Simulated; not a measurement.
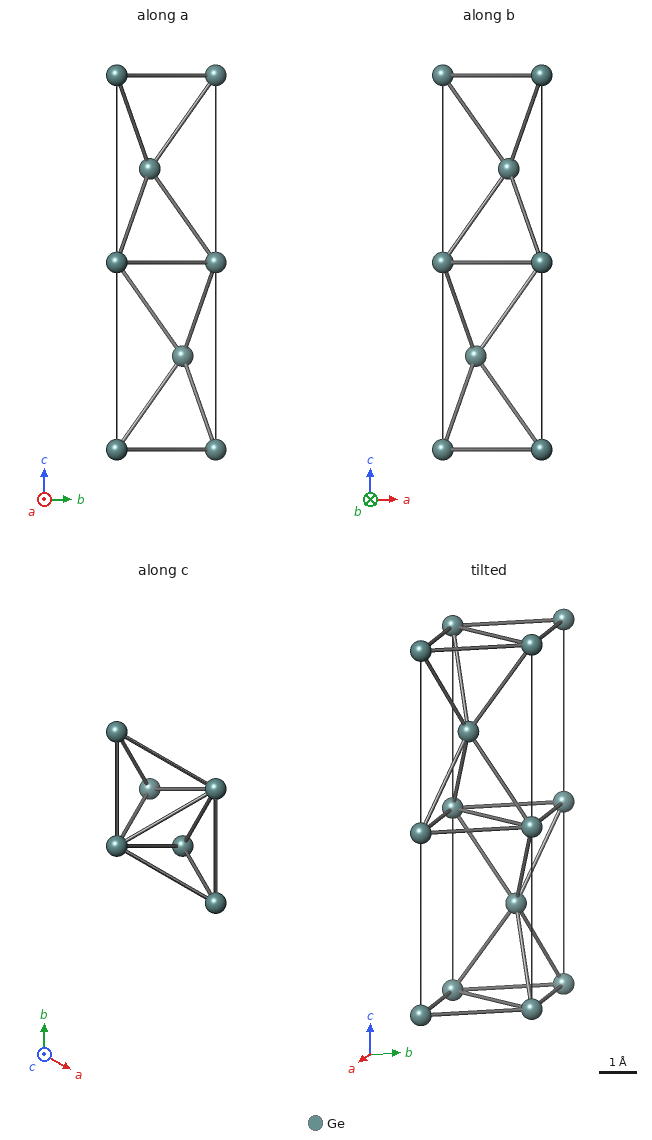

The crystal in a ball-and-stick representation, seen along the a axis, along the b axis, along the c axis and slightly off an axis. The edges of the conventional unit cell are marked.

Lattice parameters: a = 3.161 Å, b = 3.161 Å, c = 10.365 Å, α = 90.00°, β = 90.00°, γ = 120.00°. Put a along x and b in the xy plane.

Give the structure in the form of a POSCAR file.

Answer.
```
Ge
1.0
     3.161    0.000    0.000
    -1.580    2.737    0.000
     0.000    0.000   10.365
Ge
4
Direct
  0.0000 0.0000 0.0000
  0.0000 0.0000 0.5000
  0.3333 0.6667 0.2500
  0.6667 0.3333 0.7500
```

Origin of the cell: a structure type filled with this element by a generator (whether the element takes this form wasn't checked). Earlier steps of the study may have refined or changed the cell and positions. It was run through an electronic-structure code as a DFT input.

At this level of theory the cell isn't at rest (stretched, at -5 GPa), so its distances can differ from those at equilibrium, the more so the softer the solid.

Run time: the RPBE equation of state behind this (4 atoms in its input) needed 4.8 s of wall time on 2 threads of Arm Neoverse V2. The host was shared, and the program was a development build.
